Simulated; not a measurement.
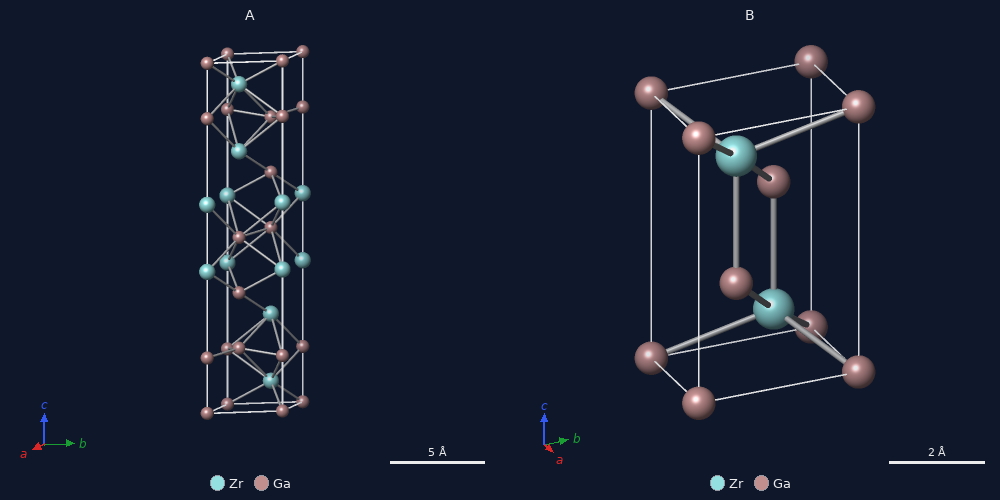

Two structures of Zr2Ga3, each relaxed to rest (conventional cells in solid outline, small ones repeated, not to one scale). Method: DFT PBE, scalar-relativistic, plane waves, PAW, without spin polarisation.

Describe A and B.

Answer. A: 15 atoms a cell on a rhombohedral (trigonal R) lattice, R-3m. B: 5 atoms a cell on a primitive hexagonal lattice, P-3m1.

Compare their energies: which is lower?

Answer. A is lower, by 240 meV/atom at this level of theory (energies at zero smearing). Volumes: A 19.1, B 21.2 Å³/atom.

One or both may be structure types tried for this composition rather than known phases.

Of two timed runs behind this (PBE cell relaxation), the shorter took 96 s of wall time and the longer 1.9 min, on one thread of Intel Xeon 6975P-C (Granite Rapids). Shared hosts; development build.
